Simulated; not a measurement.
PbI₂ (space group P-3m1, No. 164). Coordinates: the input geometry of an electronic-structure calculation (not necessarily at equilibrium); the starting structure was generated, so it need not be a known form of this composition.

```xyz
3
Lattice="4.5641 0.0000 0.0000 -2.2820 3.9526 0.0000 0.0000 0.0000 7.0475" Properties=species:S:1:pos:R:3 pbc="T T T"
Pb    0.0000    0.0000    0.0000
I     0.0000    2.6351    1.8796
I     2.2820    1.3175    5.1679
```

Bonds are taken as I–Pb below 3.6 Å; no other contact counts. Atoms with one bond or none are removed and atoms with two bonds are replaced by edges, until no such atom is left.

What net does this leave?

The result is a binodal (3,6)-connected, two-periodic (layers) net: I is a 3-connected node; Pb is a 6-connected node, in the ratio 2:1. It is the kgd net, known from the layers of CdI2 (1T type). The layers lie parallel to (001).

| node | links | point symbol | coordination sequence |
| --- | --- | --- | --- |
| I | 3 | 4³ | 3 12 9 24 15 |
| Pb | 6 | 4⁶·6⁶·8³ | 6 6 18 12 30 |

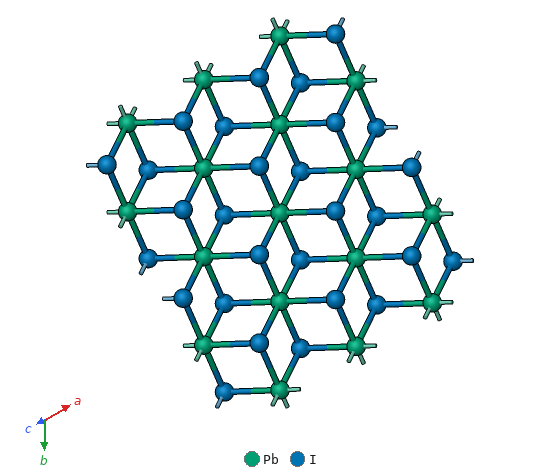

Nodes are coloured by topological kind. One layer is drawn. Short stubs are edges that leave the cut-out.

The PBE single point behind this (3 atoms in its input) needed 2.6 s of wall time on 4 threads (processor not recorded). Launch command: `dft run input.yaml --threads 4 --pin off --max-ram 3686MiB --backend cpu --events-out ev --progress --plain --runs-dir out`. The program was a development build.
